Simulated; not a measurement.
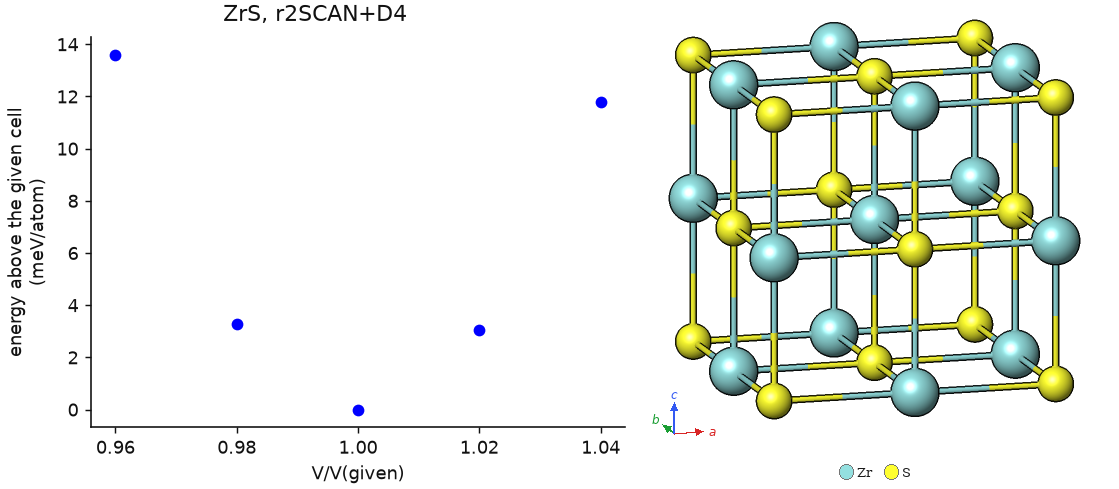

The plot gives the computed energy above the given cell against V/V(given) for ZrS, space group Fm-3m (No. 225) (cell built by us, not taken from a database). The conventional cell is drawn beside the plot.

Structure:
```
CELL_PARAMETERS angstrom
0.00000 2.60488 2.60488
2.60488 0.00000 2.60488
2.60488 2.60488 0.00000
ATOMIC_POSITIONS crystal
Zr 0.50000 0.50000 0.50000
S 0.00000 0.00000 0.00000
```

How it was computed, with an electronic-structure code: plane-wave density functional theory, PAW datasets, Gaussian smearing 0.05 eV: equation of state, the given zero-pressure cell scaled in volume with shape and atoms relaxed (as far as symmetry leaves them free). Level: r2SCAN with D4, no spin polarisation. The state reached is without moments.

- exact exchange fraction: 0
- fraction rule: fixed
- exchange screening: 0 1/Å
- wave cutoff: 500 eV
- k mesh: 8×8×8

V(given) is 17.68 Å³/atom.

From this curve and the settings, what does the calculation give for the pressure at the same points?

The pressure falls from 6.40 GPa at V/V(given) 0.96 to −5.14 GPa at 1.04, and changes sign near 1.00.

```tsv
V/V(given)	pressure (GPa)
0.96	6.40
0.98	3.02
1.00	0.00
1.02	-2.71
1.04	-5.14
```

Time and hardware: 5 of the runs behind this (inputs of 2 atoms) took 0.93 to 1 s of wall time each (median 0.94 s), on 4 threads of Arm Neoverse V2. Launch command: `dft run input.yaml --threads 4 --pin off --max-ram 8192MiB --backend cpu --events-out ev --progress --plain --runs-dir out`. The hosts were shared with other jobs. The program was a development build.
